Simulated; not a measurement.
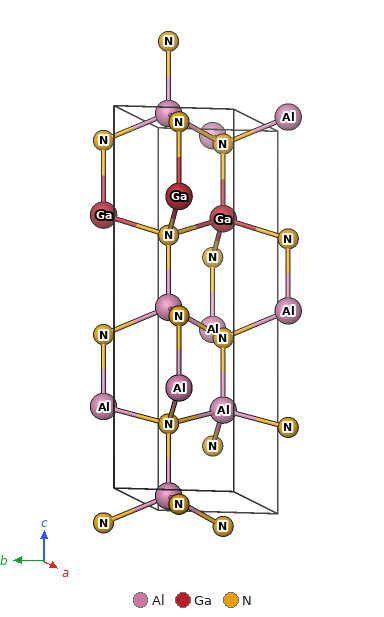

Ball-and-stick representation of a periodic structure, projected from a general direction. Atoms at the boundary of the conventional unit cell (the box) are drawn once for each face, edge or corner they touch. Bonded neighbours in the next cells are drawn too.

Al$_{3}$GaN$_{4}$, space group P3m1 (No. 156), a = 3.13 Å, b = 3.13 Å, c = 10.07 Å, α = 90.00°, β = 90.00°, γ = 120.00°.

Theory: difference of finished runs, DFT, HSE06, plane waves, PAW. Numerical settings: a 420 eV plane-wave basis.

Question: Metal or not?

Answer: An insulator at this level, with a gap of 4.70 eV.

The starting point was a structure type filled with these elements by a generator (whether the compound takes this form wasn't checked). Earlier steps of the study, as a rule a relaxation of our own, may have changed the cell and positions, so they can lie some per cent off the listed ones. A calculation with the program used it as input.
